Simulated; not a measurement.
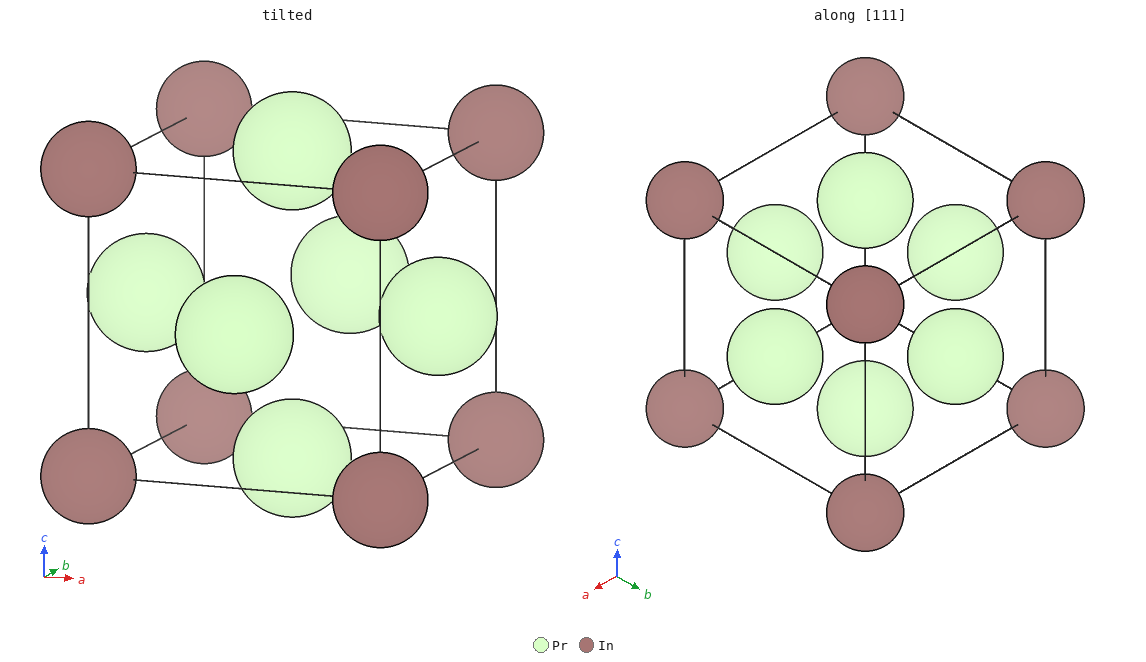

View slightly off an axis and along [111], drawn as a spheres-only model. The lines enclose the conventional unit cell; boundary atoms appear with their images.

Describe this structure.

- Formula: Pr3In.
- The atoms follow space group Pm-3m (No. 221); the Bravais lattice is primitive cubic.
- Type of structure: Cu₃Au (L1₂) type.
- The cell comprises 1 formula unit: 3 Pr, 1 In.
- Pr is coordinated by eight Pr and four In in a cuboctahedral arrangement. Each In atom has twelve Pr in a cuboctahedral arrangement around it.

Origin of the cell: a structure type known for this compound. Earlier steps of the study may have refined or changed the cell and positions. An electronic-structure calculation with the program was run on it.

Time and hardware: the PBE+U single point behind this (4 atoms in its input) took 21 s on 2 threads of Arm Neoverse V2, with a peak memory of 0.5 GiB. The host was shared, so the time is rough. The program was a development build.
